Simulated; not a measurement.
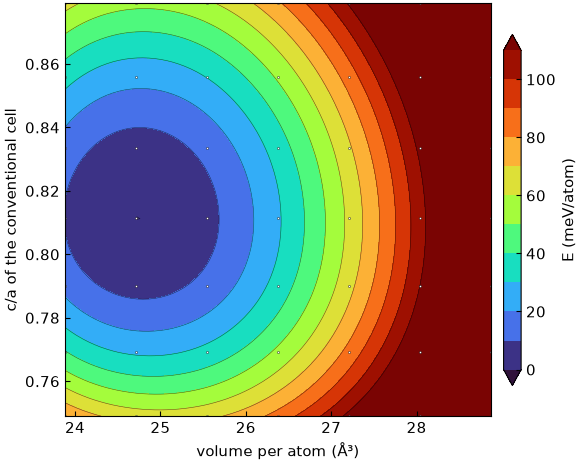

Energy landscape of Pa (I4/mmm, No. 139; 1 atom in the cell). 
- The energy is mapped over volume and the cell's shape.
- First axis: volume per atom. Second axis: c/a of the conventional cell.
- Nothing is relaxed (symmetry fixes all fractional coordinates).
- The scan uses a 7 × 7 grid.
- Points are written as (first, second).
- Energies are in meV/atom, from the lowest grid point.
- Open f shells are treated without U or spin-orbit coupling.
- Method: DFT PBE, scalar-relativistic, plane waves, PAW. Settings: cutoff 420 eV, k-mesh 20×20×20, gaussian smearing 0.15 eV, no spin polarisation.

Drawn: filled contours, dots at the grid points, one colour for all values above the top of the scale. Between grid points the surface is interpolated. 

### Where are the wells?

The lowest grid point is at (24.71 Å³, 0.811). It is the only kind of minimum in the scanned range. The highest grid point, (28.87 Å³, 0.879), lies 205 meV/atom above the lowest.

Grid values (meV/atom):

| c/a of the conventional cell ↓, volume per atom → | 23.88 | 24.71 | 25.54 | 26.38 | 27.21 | 28.04 | 28.87 |
| --- | --- | --- | --- | --- | --- | --- | --- |
| 0.879 | 64 | 53 | 58 | 78 | 111 | 154 | 205 |
| 0.856 | 34 | 24 | 30 | 51 | 85 | 128 | 181 |
| 0.833 | 16 | 6 | 13 | 35 | 68 | 112 | 165 |
| 0.811 | 10 | 0 | 7 | 29 | 62 | 106 | 158 |
| 0.790 | 17 | 7 | 13 | 34 | 67 | 110 | 162 |
| 0.769 | 41 | 29 | 33 | 52 | 83 | 125 | 175 |
| 0.749 | 80 | 65 | 68 | 84 | 113 | 152 | 200 |

The input of one point:

```yaml
crystal:
  lattice:
    - [-1.9673239784, 1.9673239784, 1.5962774542]
    - [1.9673239784, -1.9673239784, 1.5962774542]
    - [1.9673239784, 1.9673239784, -1.5962774542]
  atoms:
    - { symbol: Pa, position: [0.0, 0.0, 0.0] }
basis:
  ecutwfc: 420
kpoints:
  mp_grid: { grid: [20, 20, 20] }
hamiltonian:
  xc: pbe
scf:
  occupations: { method: gaussian, width: 0.15 }
output:
  forces: true
  stress: true
  eigenvalues: true
```

Each point was launched as `dft run input.yaml --threads 2 --pin off --max-ram 5120MiB --backend cpu --events-out ev --progress --plain --runs-dir out`. The whole map (49 points run) took 9.2 min on 2 threads of Intel(R) Xeon(R) Platinum 8488C (Sapphire Rapids), on a shared host.
